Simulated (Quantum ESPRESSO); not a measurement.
# Run report: Ti2AlC, projected density-of-states run (part 3 of 4)

The same run, continued: Ti2AlC (P6₃/mmc, 8 atoms in the cell); Kohn-Sham DFT of a periodic cell, PBEsol, SSSP 1.3 efficiency PBE, no spin polarisation (Quantum ESPRESSO 7.5); cutoff 748.31 eV, 16×16×4 k-mesh, cold smearing of 0.1 eV. The structure was built on a prototype by a generator; it need not be a known phase.

Geometry of the input (Å; fractional positions):
```
3.0400  0.0000  0.0000
-1.5200  2.6327  0.0000
0.0000  0.0000  13.5900
Ti 0.3333  0.6667  0.0840
Ti 0.6667  0.3333  0.9160
Ti 0.6667  0.3333  0.5840
Ti 0.3333  0.6667  0.4160
Al 0.3333  0.6667  0.7500
Al 0.6667  0.3333  0.2500
C  0.0000  0.0000  0.0000
C  0.0000  0.0000  0.5000
```

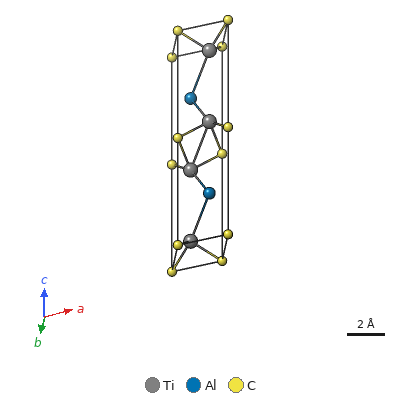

Fig. 1: The structure (ball-and-stick view of the cell of the calculation, seen at an oblique angle).

What the program printed, continued
```
   -44.5403 -44.5402 -44.5144 -44.5144 -21.1657 -21.1653 -21.1246 -21.1240
   -20.8865 -20.8857 -20.8194 -20.8194 -20.8090 -20.8080 -20.6956 -20.6955
     1.9891   1.9928   6.7359   6.8784   8.3897   8.3958   8.7959   8.8310
     9.0401   9.3318   9.3412   9.4733  10.3920  10.4148  10.9894  10.9978
    13.4897  13.8455  14.0313  14.2050  14.7235  14.7504  14.7651  15.0409
    15.2579  15.4369

          k = 0.0000-0.8040-0.1558 (  5084 PWs)   bands (ev):

   -44.5402 -44.5402 -44.5144 -44.5144 -21.1655 -21.1655 -21.1243 -21.1243
   -20.8861 -20.8861 -20.8194 -20.8194 -20.8085 -20.8085 -20.6956 -20.6956
     1.9910   1.9910   6.8034   6.8034   8.3928   8.3928   8.8058   8.8058
     9.2584   9.2584   9.3365   9.3365  10.4081  10.4081  10.9940  10.9940
    13.6757  13.6757  14.1118  14.1118  14.7481  14.7481  14.8649  14.8649
    15.2650  15.2650

          k = 0.0870 0.1508 0.0000 (  5043 PWs)   bands (ev):

   -44.6116 -44.6115 -44.5374 -44.5373 -21.1965 -21.1940 -20.8125 -20.8100
   -20.7217 -20.7213 -20.7158 -20.7158 -20.6737 -20.6736 -20.6474 -20.6473
     0.6632   0.7385   3.9947   4.4359   6.5617   7.4601   8.7380   9.1145
     9.4234   9.4330   9.9813  10.4084  12.0766  12.3246  12.3541  12.4903
    12.7831  12.8286  13.2134  13.4904  13.5204  13.5559  14.4976  14.5457
    14.5837  14.6528

          k = 0.0870 0.1508 0.0779 (  5051 PWs)   bands (ev):

   -44.6116 -44.6115 -44.5374 -44.5373 -21.1962 -21.1944 -20.8122 -20.8104
   -20.7216 -20.7214 -20.7158 -20.7158 -20.6737 -20.6736 -20.6474 -20.6473
     0.6738   0.7270   4.0504   4.3593   6.6855   7.3057   8.8303   9.0832
     9.4249   9.4317  10.0323  10.3337  12.1392  12.3274  12.3503  12.4293
    12.7883  12.8187  13.2678  13.4804  13.4996  13.5458  14.5103  14.5603
    14.5746  14.6391

          k = 0.0870 0.1508-0.1558 (  5054 PWs)   bands (ev):

   -44.6116 -44.6116 -44.5373 -44.5373 -21.1953 -21.1953 -20.8113 -20.8113
   -20.7215 -20.7215 -20.7158 -20.7158 -20.6737 -20.6737 -20.6473 -20.6473
     0.6999   0.6999   4.1949   4.1949   6.9831   6.9831   8.9839   8.9839
     9.4283   9.4283  10.1714  10.1714  12.2798  12.2798  12.3438  12.3438
    12.8018  12.8018  13.3802  13.3802  13.5222  13.5222  14.5403  14.5403
    14.6041  14.6041

          k = 0.0870 0.2513 0.0000 (  5032 PWs)   bands (ev):

   -44.6019 -44.6018 -44.5328 -44.5327 -21.1814 -21.1791 -20.8475 -20.8457
   -20.7538 -20.7534 -20.7396 -20.7388 -20.7032 -20.7030 -20.6564 -20.6563
     0.8698   0.9297   4.3162   4.6729   6.9006   7.7285   8.3648   8.8083
     9.4018   9.4441  10.1467  10.4850  11.9170  11.9774  12.0634  12.5827
    12.8033  12.9613  12.9861  13.4677  13.5059  13.6059  14.4837  14.6133
    14.6573  14.8534

          k = 0.0870 0.2513 0.0779 (  5050 PWs)   bands (ev):

   -44.6019 -44.6018 -44.5328 -44.5327 -21.1811 -21.1794 -20.8473 -20.8460
   -20.7538 -20.7535 -20.7395 -20.7389 -20.7032 -20.7030 -20.6564 -20.6563
     0.8783   0.9206   4.3624   4.6130   7.0042   7.5635   8.4796   8.7684
     9.4081   9.4378  10.1920  10.4300  11.9309  11.9704  12.1193  12.4629
    12.8421  12.9204  13.1051  13.4185  13.5177  13.5838  14.5041  14.5940
    14.6903  14.8270

          k = 0.0870 0.2513-0.1558 (  5056 PWs)   bands (ev):

   -44.6019 -44.6019 -44.5327 -44.5327 -21.1803 -21.1803 -20.8466 -20.8466
   -20.7536 -20.7536 -20.7392 -20.7392 -20.7031 -20.7031 -20.6564 -20.6564
     0.8992   0.8992   4.4810   4.4810   7.2623   7.2623   8.6521   8.6521
     9.4229   9.4229  10.3063  10.3063  11.9530  11.9530  12.2714  12.2714
    12.8837  12.8837  13.2814  13.2814  13.5463  13.5463  14.5501  14.5501
    14.7613  14.7613

          k = 0.0870 0.3518 0.0000 (  5054 PWs)   bands (ev):

   -44.5889 -44.5888 -44.5271 -44.5270 -21.1632 -21.1613 -20.9071 -20.9059
   -20.7997 -20.7991 -20.7562 -20.7549 -20.7367 -20.7365 -20.6669 -20.6669
     1.1395   1.1803   4.7832   5.0352   7.3280   8.0323   8.0731   8.4652
     9.3598   9.4358  10.2211  10.6191  11.4708  11.5603  11.9728  12.4379
    12.7359  13.0408  13.0663  13.5373  13.7425  13.8350  14.4216  14.6218
    14.7515  15.0933

          k = 0.0870 0.3518 0.0779 (  5051 PWs)   bands (ev):

   -44.5889 -44.5888 -44.5271 -44.5270 -21.1629 -21.1615 -20.9069 -20.9061
   -20.7996 -20.7992 -20.7560 -20.7551 -20.7367 -20.7366 -20.6669 -20.6669
     1.1454   1.1742   4.8169   4.9945   7.4020   7.8274   8.2327   8.4378
     9.3710   9.4240  10.2781  10.5574  11.4855  11.5474  12.0281  12.3388
    12.7959  12.9705  13.1740  13.4761  13.7575  13.8196  14.4554  14.5951
    14.8004  15.0384

          k = 0.0870 0.3518-0.1558 (  5050 PWs)   bands (ev):

   -44.5889 -44.5889 -44.5271 -44.5271 -21.1622 -21.1622 -20.9065 -20.9065
   -20.7994 -20.7994 -20.7556 -20.7556 -20.7366 -20.7366 -20.6669 -20.6669
     1.1597   1.1597   4.9022   4.9022   7.5912   7.5912   8.3594   8.3594
     9.3973   9.3973  10.4156  10.4156  11.5173  11.5173  12.1683  12.1683
    12.8873  12.8873  13.3329  13.3329  13.7879  13.7879  14.5287  14.5287
    14.9167  14.9167

          k = 0.0870 0.4523 0.0000 (  5058 PWs)   bands (ev):

   -44.5742 -44.5741 -44.5215 -44.5214 -21.1478 -21.1463 -20.9786 -20.9776
   -20.8443 -20.8435 -20.7768 -20.7759 -20.7623 -20.7616 -20.6786 -20.6785
     1.4289   1.4518   5.3549   5.5496   7.4637   8.0939   8.1408   8.4403
     9.3099   9.4028  10.2590  10.7338  11.0553  11.2110  11.7411  11.9437
    12.9163  13.1752  13.2407  13.7124  14.0839  14.1898  14.3343  14.6165
    14.8017  15.3066

          k = 0.0870 0.4523 0.0779 (  5057 PWs)   bands (ev):

   -44.5742 -44.5741 -44.5215 -44.5214 -21.1476 -21.1465 -20.9784 -20.9777
   -20.8441 -20.8436 -20.7767 -20.7761 -20.7622 -20.7617 -20.6785 -20.6785
     1.4322   1.4484   5.3807   5.5178   7.5310   7.9177   8.2672   8.4210
     9.3234   9.3881  10.3261  10.6551  11.0871  11.1914  11.7735  11.9167
    12.9319  13.0856  13.3510  13.6469  14.1084  14.1775  14.3792  14.5779
    14.8577  15.1941

          k = 0.0870 0.4523-0.1558 (  5058 PWs)   bands (ev):

   -44.5742 -44.5742 -44.5215 -44.5215 -21.1470 -21.1470 -20.9781 -20.9781
   -20.8439 -20.8439 -20.7764 -20.7764 -20.7620 -20.7620 -20.6785 -20.6785
     1.4403   1.4403   5.4463   5.4463   7.7034   7.7034   8.3642   8.3642
     9.3552   9.3552  10.4867  10.4867  11.1435  11.1435  11.8475  11.8475
    12.9899  12.9899  13.5050  13.5050  14.1475  14.1475  14.4819  14.4819
    15.0049  15.0049

          k = 0.0870 0.5528 0.0000 (  5059 PWs)   bands (ev):

   -44.5597 -44.5597 -44.5172 -44.5171 -21.1420 -21.1410 -21.0456 -21.0446
   -20.8755 -20.8745 -20.8041 -20.8035 -20.7763 -20.7752 -20.6898 -20.6897
     1.6909   1.7018   5.9440   6.2627   7.2502   7.9423   8.5176   8.7098
     9.2677   9.3535  10.3091  10.7272  10.8316  10.9833  11.1919  11.3234
    13.1126  13.4134  13.4138  13.9007  14.2307  14.5137  14.5218  14.6978
    14.8244  15.3877

          k = 0.0870 0.5528 0.0779 (  5054 PWs)   bands (ev):

   -44.5597 -44.5597 -44.5171 -44.5171 -21.1419 -21.1411 -21.0454 -21.0448
   -20.8753 -20.8746 -20.8040 -20.8036 -20.7761 -20.7754 -20.6898 -20.6897
     1.6925   1.7002   5.9795   6.1990   7.3554   7.8301   8.5631   8.6906
     9.2799   9.3396  10.3713  10.6591  10.8594  10.9611  11.2168  11.3088
    13.1341  13.3033  13.5362  13.8317  14.2804  14.4836  14.5445  14.6657
    14.8725  15.2040

          k = 0.0870 0.5528-0.1558 (  5056 PWs)   bands (ev):

   -44.5597 -44.5597 -44.5171 -44.5171 -21.1415 -21.1415 -21.0451 -21.0451
   -20.8750 -20.8750 -20.8038 -20.8038 -20.7758 -20.7758 -20.6897 -20.6897
     1.6963   1.6963   6.0767   6.0767   7.5904   7.5904   8.6373   8.6373
     9.3089   9.3089  10.5152  10.5152  10.9105  10.9105  11.2675  11.2675
    13.2017  13.2017  13.6851  13.6851  14.3869  14.3869  14.6056  14.6056
    15.0036  15.0036

          k = 0.0870 0.6533 0.0000 (  5072 PWs)   bands (ev):

   -44.5476 -44.5476 -44.5149 -44.5148 -21.1485 -21.1478 -21.0945 -21.0936
   -20.8870 -20.8859 -20.8272 -20.8267 -20.7872 -20.7862 -20.6987 -20.6986
     1.8859   1.8917   6.4640   7.0701   7.1345   7.9592   8.8008   8.8517
     9.2399   9.2995  10.2953  10.3793  10.4107  10.6982  10.8906  10.9503
    13.3070  13.5282  13.6525  14.0092  14.3756  14.6561  14.7085  14.9969
    15.0056  15.1836

          k = 0.0870 0.6533 0.0779 (  5063 PWs)   bands (ev):

   -44.5476 -44.5476 -44.5149 -44.5148 -21.1484 -21.1479 -21.0944 -21.0937
   -20.8868 -20.8860 -20.8271 -20.8267 -20.7871 -20.7863 -20.6987 -20.6986
     1.8867   1.8909   6.5080   6.8398   7.3938   7.8794   8.8101   8.8456
     9.2468   9.2887  10.2916  10.3317  10.4981  10.6755  10.8960  10.9375
    13.3395  13.5132  13.6757  13.9398  14.4103  14.5902  14.7776  14.9719
    15.0262  15.1835

          k = 0.0870 0.6533-0.1558 (  5042 PWs)   bands (ev):

   -44.5476 -44.5476 -44.5148 -44.5148 -21.1482 -21.1482 -21.0940 -21.0940
   -20.8864 -20.8864 -20.8269 -20.8269 -20.7867 -20.7867 -20.6986 -20.6986
     1.8888   1.8888   6.6369   6.6369   7.6704   7.6704   8.8294   8.8294
     9.2660   9.2660  10.3003  10.3003  10.6052  10.6052  10.9127  10.9127
    13.4269  13.4269  13.7937  13.7937  14.4939  14.4939  14.8845  14.8845
    15.1027  15.1027

          k = 0.0870 0.7538 0.0000 (  5077 PWs)   bands (ev):

   -44.5403 -44.5402 -44.5144 -44.5144 -21.1590 -21.1584 -21.1179 -21.1170
   -20.8855 -20.8844 -20.8422 -20.8417 -20.7940 -20.7930 -20.7036 -20.7035
     1.9888   1.9936   6.7377   6.9758   8.0937   8.2950   8.8429   8.9012
     9.1683   9.2219   9.3790   9.7336  10.4654  10.5231  10.9664  11.0197
    13.4267  13.5977  13.7719  14.0558  14.5464  14.7642  14.8592  15.1255
    15.2076  15.2604

          k = 0.0870 0.7538 0.0779 (  5070 PWs)   bands (ev):

   -44.5403 -44.5402 -44.5144 -44.5144 -21.1589 -21.1585 -21.1178 -21.1171
   -20.8854 -20.8845 -20.8421 -20.8417 -20.7939 -20.7932 -20.7036 -20.7035
     1.9895   1.9929   6.7669   6.9335   8.1336   8.2738   8.8492   8.8892
     9.1866   9.2228   9.4098   9.6617  10.4827  10.5202  10.9754  11.0136
    13.4647  13.6512  13.7308  13.9893  14.5723  14.7118  14.9212  15.1372
    15.1730  15.3198

          k = 0.0870 0.7538-0.1558 (  5072 PWs)   bands (ev):

   -44.5403 -44.5403 -44.5144 -44.5144 -21.1587 -21.1587 -21.1174 -21.1174
   -20.8849 -20.8849 -20.8419 -20.8419 -20.7935 -20.7935 -20.7036 -20.7036
     1.9912   1.9912   6.8440   6.8440   8.2128   8.2128   8.8666   8.8666
     9.2131   9.2131   9.5169   9.5169  10.5079  10.5079  10.9959  10.9959
    13.5725  13.5725  13.8383  13.8383  14.6352  14.6352  15.0300  15.0300
    15.2804  15.2804

          k = 0.1741 0.3015 0.0000 (  5069 PWs)   bands (ev):

   -44.5909 -44.5908 -44.5279 -44.5279 -21.1656 -21.1636 -20.8904 -20.8890
   -20.8062 -20.8058 -20.7532 -20.7520 -20.7177 -20.7175 -20.6744 -20.6743
     1.0986   1.1422   4.7104   4.9717   7.2908   8.0257   8.0730   8.5328
     9.2678   9.4032  10.2847  10.6308  11.5807  11.6761  11.9671  12.5710
    12.6319  12.9221  12.9640  13.6415  13.6831  13.7139  14.3781  14.5712
    14.8175  15.1761

          k = 0.1741 0.3015 0.0779 (  5055 PWs)   bands (ev):

   -44.5909 -44.5908 -44.5279 -44.5279 -21.1653 -21.1639 -20.8902 -20.8892
   -20.8061 -20.8059 -20.7531 -20.7522 -20.7177 -20.7175 -20.6744 -20.6743
     1.1049   1.1356   4.7454   4.9295   7.3659   7.8046   8.2568   8.5015
     9.2850   9.3798  10.3342  10.5764  11.5911  11.6550  12.0501  12.4574
    12.6577  12.8078  13.1638  13.5769  13.6795  13.7066  14.4076  14.5433
    14.8724  15.1206

          k = 0.1741 0.3015-0.1558 (  5054 PWs)   bands (ev):

   -44.5909 -44.5909 -44.5279 -44.5279 -21.1646 -21.1646 -20.8897 -20.8897
   -20.8060 -20.8060 -20.7526 -20.7526 -20.7176 -20.7176 -20.6744 -20.6744
     1.1201   1.1201   4.8339   4.8339   7.5589   7.5589   8.4087   8.4087
     9.3294   9.3294  10.4530  10.4530  11.6190  11.6190  12.2415  12.2415
    12.7232  12.7232  13.3954  13.3954  13.6911  13.6911  14.4764  14.4764
    14.9963  14.9963

          k = 0.1741 0.4020 0.0000 (  5059 PWs)   bands (ev):

   -44.5775 -44.5774 -44.5226 -44.5226 -21.1496 -21.1480 -20.9469 -20.9458
   -20.8561 -20.8556 -20.7668 -20.7655 -20.7440 -20.7437 -20.6912 -20.6910
     1.3668   1.3932   5.2419   5.3995   7.6665   7.8942   8.2512   8.3656
     9.1298   9.3362  10.3676  10.7559  11.2076  11.4583  11.8586  12.2292
    12.5020  12.9549  13.0718  13.8472  13.9525  14.0775  14.2133  14.5232
    14.9509  15.5346

          k = 0.1741 0.4020 0.0779 (  5055 PWs)   bands (ev):

   -44.5774 -44.5774 -44.5226 -44.5226 -21.1494 -21.1482 -20.9467 -20.9460
   -20.8561 -20.8556 -20.7666 -20.7657 -20.7439 -20.7437 -20.6911 -20.6911
     1.3706   1.3893   5.2638   5.3751   7.6974   7.8560   8.2755   8.3541
     9.1530   9.2970  10.4279  10.6996  11.2321  11.3954  11.9499  12.2171
    12.5036  12.7846  13.2653  13.7298  13.9982  14.0662  14.2615  14.4792
    15.0222  15.4074

          k = 0.1741 0.4020-0.1558 (  5060 PWs)   bands (ev):

   -44.5774 -44.5774 -44.5226 -44.5226 -21.1488 -21.1488 -20.9463 -20.9463
   -20.8558 -20.8558 -20.7661 -20.7661 -20.7438 -20.7438 -20.6911 -20.6911
     1.3799   1.3799   5.3182   5.3182   7.7737   7.7737   8.3206   8.3206
     9.2173   9.2173  10.5655  10.5655  11.2993  11.2993  12.1113  12.1113
    12.6013  12.6013  13.5118  13.5118  14.0393  14.0393  14.3723  14.3723
    15.1965  15.1965

          k = 0.1741 0.5025 0.0000 (  5051 PWs)   bands (ev):

   -44.5632 -44.5632 -44.5181 -44.5180 -21.1390 -21.1377 -21.0086 -21.0077
   -20.8895 -20.8887 -20.7928 -20.7920 -20.7654 -20.7646 -20.7050 -20.7049
     1.6305   1.6436   5.8399   6.0030   7.4787   8.0318   8.3275   8.6534
     9.0266   9.2677  10.4103  10.7752  10.8997  11.3601  11.5686  11.6925
    12.5594  12.9868  13.3029  13.9702  14.0188  14.3323  14.4335  14.5773
    15.0234  15.7482

          k = 0.1741 0.5025 0.0779 (  5049 PWs)   bands (ev):

   -44.5632 -44.5632 -44.5180 -44.5180 -21.1388 -21.1379 -21.0085 -21.0078
   -20.8894 -20.8888 -20.7926 -20.7921 -20.7652 -20.7647 -20.7050 -20.7049
     1.6324   1.6417   5.8612   5.9759   7.5401   7.9014   8.4324   8.6327
     9.0512   9.2208  10.4652  10.7087  10.9650  11.2625  11.6062  11.7078
    12.6026  12.9044  13.3957  13.8385  14.1022  14.3659  14.4048  14.5356
    15.0941  15.5284

          k = 0.1741 0.5025-0.1558 (  5062 PWs)   bands (ev):

   -44.5632 -44.5632 -44.5180 -44.5180 -21.1384 -21.1384 -21.0081 -21.0081
   -20.8891 -20.8891 -20.7924 -20.7924 -20.7650 -20.7650 -20.7049 -20.7049
     1.6370   1.6370   5.9156   5.9156   7.6995   7.6995   8.5615   8.5615
     9.1250   9.1250  10.5870  10.5870  11.0979  11.0979  11.6757  11.6757
    12.7378  12.7378  13.6069  13.6069  14.2532  14.2532  14.4635  14.4635
    15.2758  15.2758

          k = 0.1741 0.6030 0.0000 (  5039 PWs)   bands (ev):

   -44.5502 -44.5501 -44.5152 -44.5151 -21.1375 -21.1367 -21.0624 -21.0615
   -20.9024 -20.9015 -20.8271 -20.8264 -20.7765 -20.7756 -20.7167 -20.7165
     1.8484   1.8543   6.4106   6.7984   7.2800   7.9522   8.7186   8.8218
     8.9657   9.2106  10.4583  10.6449  10.8355  10.8439  11.1438  11.2529
    12.8184  12.9455  13.5565  13.9554  14.0181  14.5895  14.6036  14.9003
    15.0506  15.3373

          k = 0.1741 0.6030 0.0779 (  5056 PWs)   bands (ev):

   -44.5502 -44.5501 -44.5152 -44.5152 -21.1374 -21.1368 -21.0623 -21.0616
   -20.9023 -20.9017 -20.8270 -20.8265 -20.7764 -20.7757 -20.7166 -20.7165
     1.8493   1.8535   6.4476   6.7021   7.4087   7.8594   8.7546   8.8184
     8.9900   9.1668  10.4841  10.6210  10.8145  10.9410  11.1013  11.2131
    12.8557  12.9610  13.5499  13.8390  14.1075  14.4695  14.6955  14.8728
    15.1177  15.3765

          k = 0.1741 0.6030-0.1558 (  5054 PWs)   bands (ev):

   -44.5501 -44.5501 -44.5152 -44.5152 -21.1371 -21.1371 -21.0620 -21.0620
   -20.9020 -20.9020 -20.8268 -20.8268 -20.7761 -20.7761 -20.7166 -20.7166
     1.8514   1.8514   6.5529   6.5529   7.6456   7.6456   8.8007   8.8007
     9.0696   9.0696  10.5477  10.5477  10.9164  10.9164  11.1211  11.1211
    12.9331  12.9331  13.6421  13.6421  14.2873  14.2873  14.7983  14.7983
    15.2692  15.2692

          k = 0.1741 0.7035 0.0000 (  5059 PWs)   bands (ev):

   -44.5403 -44.5403 -44.5144 -44.5143 -21.1427 -21.1421 -21.0974 -21.0965
   -20.8980 -20.8971 -20.8577 -20.8569 -20.7833 -20.7824 -20.7250 -20.7248
     1.9900   1.9937   6.8170   7.1534   7.7098   8.1620   8.8670   8.9069
     8.9412   9.1515   9.9103  10.1414  10.5799  10.7785  10.9258  11.1636
    12.9370  13.1416  13.6471  13.9463  14.1709  14.7426  14.7484  15.0908
    15.1515  15.1779

          k = 0.1741 0.7035 0.0779 (  5064 PWs)   bands (ev):
```

Timing: the Quantum ESPRESSO run behind this (8 atoms in its input) took 26 min on 4 MPI ranks of AMD EPYC 7571. The host was shared with other jobs, which can slow a run.
